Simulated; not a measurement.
RuF5

```cif
data_structure
_symmetry_space_group_name_H-M 'P 1'
_symmetry_Int_Tables_number 1
_cell_length_a 6.7842
_cell_length_b 6.7842
_cell_length_c 3.9606
_cell_angle_alpha 90.000
_cell_angle_beta 90.000
_cell_angle_gamma 90.000
_cell_volume 182.29
loop_
_atom_site_label
_atom_site_type_symbol
_atom_site_fract_x
_atom_site_fract_y
_atom_site_fract_z
_atom_site_occupancy
Ru1 Ru 0.50000 0.50000 0.00000 1
F1 F 0.77297 0.50000 0.00000 1
F2 F 0.22703 0.50000 0.00000 1
F3 F 0.50000 0.22703 0.00000 1
F4 F 0.50000 0.77297 0.00000 1
F5 F 0.50000 0.50000 0.50000 1
```

Space group P4/mmm; a generated structure, not necessarily the stable one; spin-polarised.

The calculation used DFT PBE, scalar-relativistic, plane waves, PAW.

Core electrons are frozen (PAW), and the valence fields are smoothed inside the atomic spheres.

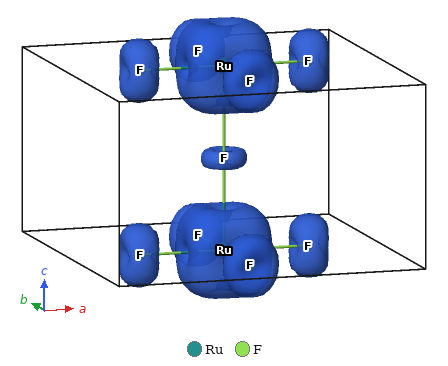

Figure 1. Isosurface of the spin density at +0.08 e/Å³ (blue), seen slightly off an axis. Sticks mark near contacts.

Where is the spin, and how is it ordered?

Answer. The spin density sits on Ru: +1.4 μB in one cell of 6 atoms, with smaller moments on other sites: F (up to +0.21 μB): parallel moments, as they must be, since the calculation's own cell holds one magnetic site. The cell of the calculation (6 atoms) carries 3.0 μB of net spin moment.

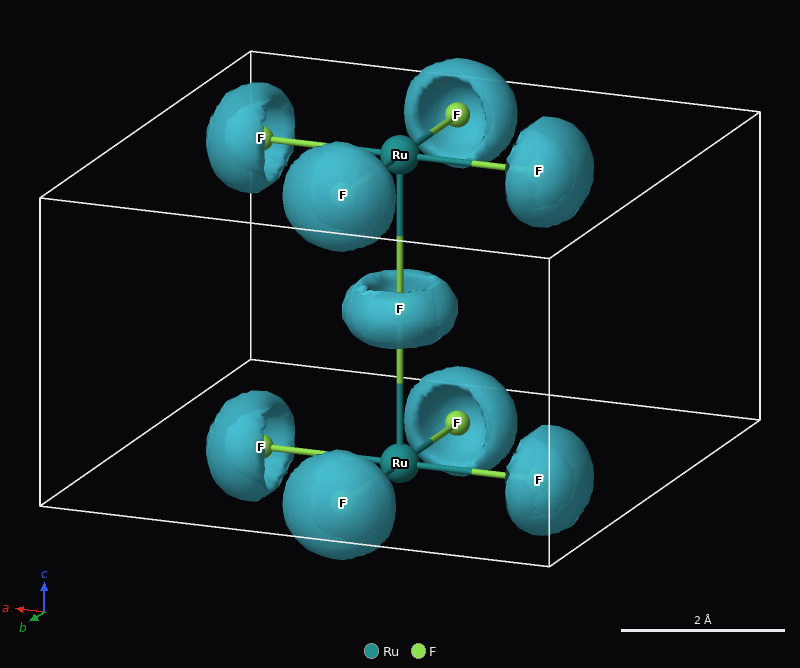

Figure 2. Isosurface of the ELF at 0.8 (cyan), seen at an oblique angle. Only the valence region is drawn (cores and ρ < 0.01 e/Å³ removed). Sticks mark near contacts.

Describe the localisation domains.

Answer. At this value the surface marks out five regions wrapped around F (the valence shell of each), counted in one cell of 6 atoms. Regions shared between cells count once. Profiles from the grid: Ru–F (1.85 Å): the ELF peaks at about 0.75 in the valence shell of F, 0.5 Å from its nucleus, and drops to about 0.20 between the two atoms (no shared electron pair shows on this line). Ru–F (1.98 Å): the ELF peaks at about 0.80 in the valence shell of F, 0.6 Å from its nucleus, and drops to about 0.10 between the two atoms: no localised pair shows between them.

The PBE cell relaxation behind this (6 atoms in its input) took 5 min on one thread of Intel Xeon at 2.5 GHz (Skylake/Cascade Lake), with a peak memory of 0.81 GiB. Launch command: `dft run input.yaml --threads 1 --pin off --max-ram 2560MiB --backend cpu --events-out ev --progress --plain --runs-dir out`. The host was shared, so the time is rough. The program was a development build.
